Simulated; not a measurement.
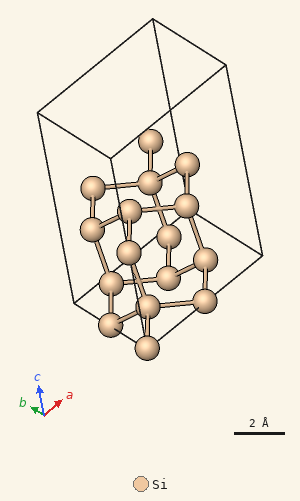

Starting frame of a dynamics run of a 16-atom cell of Si. The cell was cut from the diamond crystal. Style: ball-and-stick. Shown: the reduced simulation cell, slightly off an axis. Bonds to atoms that aren't drawn are left out. Lengths and directions refer to the drawn axes.

Computed with DFT PBEsol, scalar-relativistic, plane waves, PAW.

Input
```yaml
accuracy: low
crystal:
  lattice:
    - [0.0, 5.688954, 5.688954]
    - [5.688954, 0.0, 5.688954]
    - [5.688954, 5.688954, 0.0]
  atoms:
    - { symbol: Si, position: [0.0, 0.0, 0.0] }
    - { symbol: Si, position: [0.125, 0.125, 0.125] }
    - { symbol: Si, position: [0.0, 0.0, 0.5] }
    - { symbol: Si, position: [0.125, 0.125, 0.625] }
    - { symbol: Si, position: [0.0, 0.5, 0.0] }
    - { symbol: Si, position: [0.125, 0.625, 0.125] }
    - { symbol: Si, position: [0.0, 0.5, 0.5] }
    - { symbol: Si, position: [0.125, 0.625, 0.625] }
    - { symbol: Si, position: [0.5, 0.0, 0.0] }
    - { symbol: Si, position: [0.625, 0.125, 0.125] }
    - { symbol: Si, position: [0.5, 0.0, 0.5] }
    - { symbol: Si, position: [0.625, 0.125, 0.625] }
    - { symbol: Si, position: [0.5, 0.5, 0.0] }
    - { symbol: Si, position: [0.625, 0.625, 0.125] }
    - { symbol: Si, position: [0.5, 0.5, 0.5] }
    - { symbol: Si, position: [0.625, 0.625, 0.625] }
basis:
  ecutwfc: 420.0
kpoints:
  mp_grid: { grid: [2, 2, 2] }
hamiltonian:
  xc: pbesol
scf:
  occupations: { method: fermi_dirac, width: 0.36 }
  lower_state_search: "off"
md:
  timestep: 1.5
  n_steps: 130
  ensemble: nvt_langevin
  temperature: 4200.0
  initial_velocities: maxwell_boltzmann
  seed: 770269
  friction: 0.02
```

Run as
```bash
dft run input.yaml --threads 1 --pin off --max-ram 3072MiB --backend cpu --events-out ev --progress --plain --runs-dir out
```

**What does the trajectory do?**

Over the second half the temperature averages 4630 K (spread ±720 K). The potential energy still changes at the end, so equilibrium isn't shown. The potential energy in the second half lies on average 671 meV per atom above the first frame. Root-mean-square distances from the starting positions over the second half, with the common drift of all atoms taken out: Si 1.49 Å. That is a large part of the typical shortest distance between atoms in the first frame, about 2.5 Å and still growing: the atoms leave their places as in a liquid, so the crystal loses its order. Bond changes: 26 Si–Si bonds break between 36 fs and 194 fs; 17 Si–Si bonds form between 56 fs and 192 fs.

Along the run (each row but the first and the last is the mean over the interval that it begins):

| time (fs) | potential energy (meV/atom) | T (K) |
| --- | --- | --- |
| 0.0 | 0.0 | 3938 |
| 19.5 | 339.2 | 2999 |
| 39.0 | 418.3 | 2951 |
| 58.5 | 473.3 | 3477 |
| 78.0 | 552.7 | 4186 |
| 97.5 | 626.2 | 3924 |
| 117.0 | 652.9 | 4281 |
| 136.5 | 643.1 | 5452 |
| 156.0 | 697.1 | 5071 |
| 175.5 | 731.0 | 4420 |
| 195.0 | 703.7 | 4694 |

The paths of the atoms:

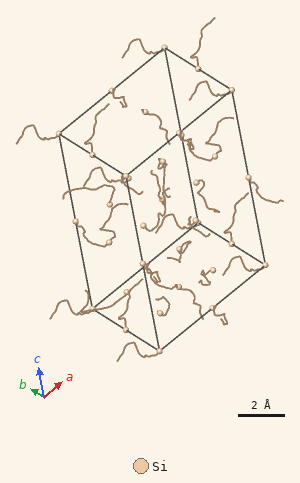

Limits of the set-up: the k-point mesh may be coarse for a cell with partly filled bands; the program's low-accuracy preset was used.

The PBEsol dynamics run behind this (16 atoms in its input) took 8.1 min (wall time) on one thread of Intel Xeon 6975P-C (Granite Rapids). The host was shared with other jobs. The program was a development build.
